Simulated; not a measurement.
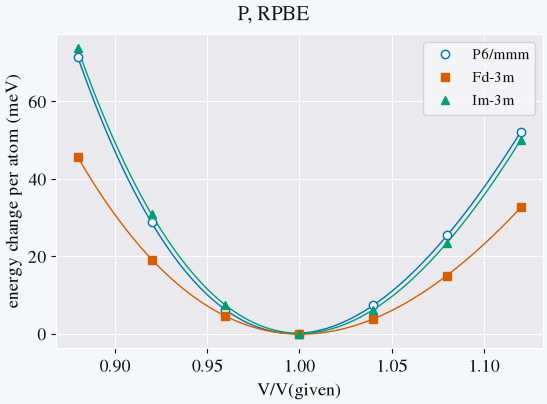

The plot gives the computed energy change per atom against V/V(given), with one curve for each structure, for P. Each energy curve has its own zero, so the curves don't rank the structures.

Computed with an electronic-structure code: plane-wave DFT, scalar-relativistic PAW made under PBE with cores redone for the functional, no dispersion; the given relaxed cell is scaled uniformly, energy at zero smearing counts from the unscaled cell, pressure at the given Fermi-Dirac smearing is positive in compression. Level: RPBE, no spin polarisation.

- wave cutoff: 420 eV
- smearing width: 0.1 eV

Settings that differ: P6/mmm: k mesh 9×9×14; Fd-3m: k mesh 11×11×11; Im-3m: k mesh 16×16×16; V(given) differs: P6/mmm 14.61 Å³/atom, Fd-3m 21.27 Å³/atom, Im-3m 14.42 Å³/atom.

Give the values behind the plot as a table.

P6/mmm:
| V/V(given) | energy change per atom (meV) |
| --- | --- |
| 0.88 | 71.51 |
| 0.92 | 28.76 |
| 0.96 | 6.13 |
| 1.00 | 0.00 |
| 1.04 | 7.27 |
| 1.08 | 25.35 |
| 1.12 | 52.07 |

Fd-3m:
| V/V(given) | energy change per atom (meV) |
| --- | --- |
| 0.88 | 45.70 |
| 0.92 | 19.02 |
| 0.96 | 4.60 |
| 1.00 | 0.00 |
| 1.04 | 3.71 |
| 1.08 | 14.82 |
| 1.12 | 32.62 |

Im-3m:
| V/V(given) | energy change per atom (meV) |
| --- | --- |
| 0.88 | 73.71 |
| 0.92 | 30.82 |
| 0.96 | 7.41 |
| 1.00 | 0.00 |
| 1.04 | 6.11 |
| 1.08 | 23.48 |
| 1.12 | 50.02 |

Time and hardware: 21 timed runs behind this (RPBE equation of state) took 0.44 to 1.8 s of wall time each (median 0.9 s), on 2 threads (processor not recorded). The program was a development build.
